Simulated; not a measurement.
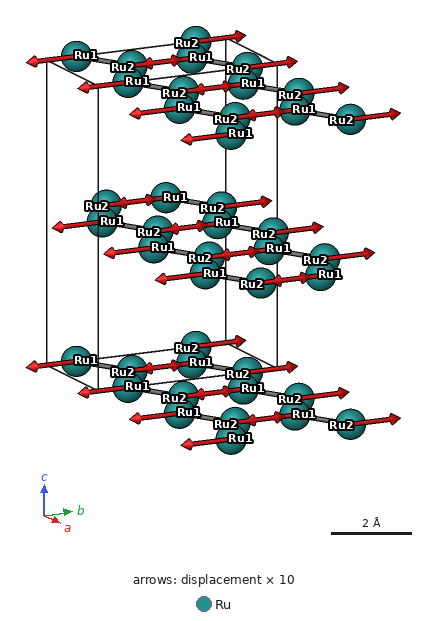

A relaxation of crystalline Ru (built on the C_69 type) (coarse preliminary run). The starting structure is drawn; red arrows show the displacements (the part carried along by the change of the cell is left out), 10 times their true length.

A ball-and-stick model of the conventional cell (4 times the calculation's cell), repeated 3 × 1 × 1 with one cell outlined, seen from a free direction. Lengths and directions refer to the drawn axes.

Case: C type (Fmmm, No. 69).

Computed with DFT PBE, scalar-relativistic, plane waves, PAW. Set-up: plane-wave cutoff 420 eV; k-point mesh 8 × 8 × 8; occupations gaussian; smearing width 0.1 eV; no spin polarisation; cell and atoms relaxed; force threshold 0.04 eV/Å; at most 70 steps.

Q: What did the optimiser do to the structure, and how much energy did it gain?

A: The largest moves relative to the cell, 0.14 Å, are those of Ru1 and Ru2. Ru1 goes along −b. The volume changes by +5.6 %, with a 2.912 → 3.874 Å (+33.0 %), b 5.044 → 8.209 Å (+62.7 %), c 7.940 → 3.874 Å (−51.2 %). Near-neighbour distances that change, for instance: Ru1–Ru1 2.912 → 4.539 Å, Ru1–Ru2 4.058 → 2.548 Å, Ru1–Ru1 (another image) 4.229 → 2.739 Å, Ru1–Ru1 (another image) 2.912 → 3.874 Å. New near contacts form: Ru1–Ru1 (4.23 → 2.74 Å), Ru1–Ru2 (4.06 → 2.55 Å), Ru2–Ru2 (4.23 → 2.74 Å). Among the angles between lasting bonds that change: Ru2–Ru1–Ru2 120.0° → 99.0°, Ru2–Ru1–Ru2 120.0° → 130.5°. The space group (tolerance 0.01 Å) goes from Fmmm (No. 69) to I4/mmm (No. 139). The energy falls by 16859 meV per atom in 25 accepted moves (29 points after the start). The largest force component goes from 0.19 to 0.011 eV/Å. Pressure: 486.98 GPa at the start and −0.19 GPa at the end. The line search rejected the trial step at point 15 of the run, counted from 0. The SCF was repeated 3 times at an unchanged geometry on a basis and grid sized afresh for the cell, which shifted the energy by 659 meV per atom at most. The run took roughly 40 core-seconds on a shared host.
